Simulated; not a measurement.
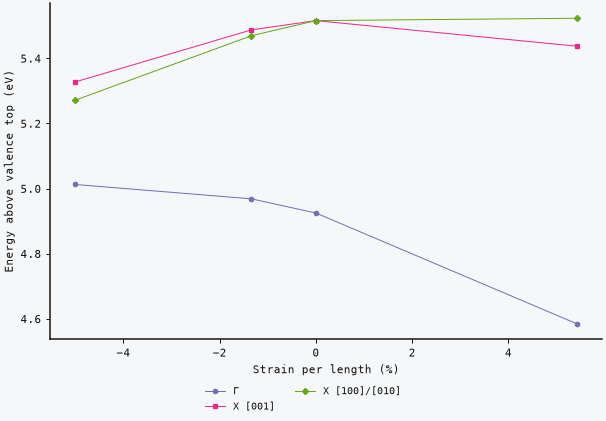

Lowest conduction level at each named k point, counted from the valence-band top at X [100]/[010].

System: rocksalt CsCl, space group Fm-3m (No. 225), 2 atoms in the primitive cell, relaxed with r2SCAN; unstrained, cubic a = 7.005 Å. The cell is strained biaxially in the xy plane; the length along z is relaxed again with r2SCAN. Points keep the names of the unstrained cell; those that the strain makes unlike carry their directions on the cubic axes x, y, z. Computed with an electronic-structure code: PBE, built-in PAW set, no spin polarisation, no spin-orbit coupling, 6×6×6 k mesh, 420 eV cutoff.

How does the strain split the X points of the conduction band?

Unstrained, the X points are equivalent. At +5.43 % the lowest conduction level is 5.44 eV at X [001] and 5.52 eV at X [100]/[010] above the valence top, a splitting of 0.09 eV, or 16 meV for each 1 % of strain on average.

Which of these conduction levels is lowest, and does that change?

The lowest is the one at Γ, over the whole range, so among these points the gap stays indirect.

The values:
| strain | Γ (eV) | X [001] (eV) | X [100]/[010] (eV) |
| --- | --- | --- | --- |
| −5 % | 5.01 | 5.33 | 5.27 |
| −1.34 % | 4.97 | 5.49 | 5.47 |
| 0 % | 4.92 | 5.52 | 5.52 |
| +5.43 % | 4.58 | 5.44 | 5.52 |

The strain splits the twofold valence top at X [100]/[010], and levels count from its highest part. Spin-orbit coupling is left out, which matters for Cs. LDA, GGA and most meta-GGA functionals understate gaps. The usual form of CsCl is CsCl-type.

Cost: 4 timed runs behind this (PBE single point; inputs of 2 atoms) took 0.52 to 1.7 s of wall time each, on 2 to 4 threads of Arm Neoverse N1 (where recorded). Launch command of the longest: `dft run input.yaml --threads 4 --pin off --max-ram 3686MiB --backend cpu --events-out ev --progress --plain --runs-dir out`. Some hosts were shared, and the program was a development build.
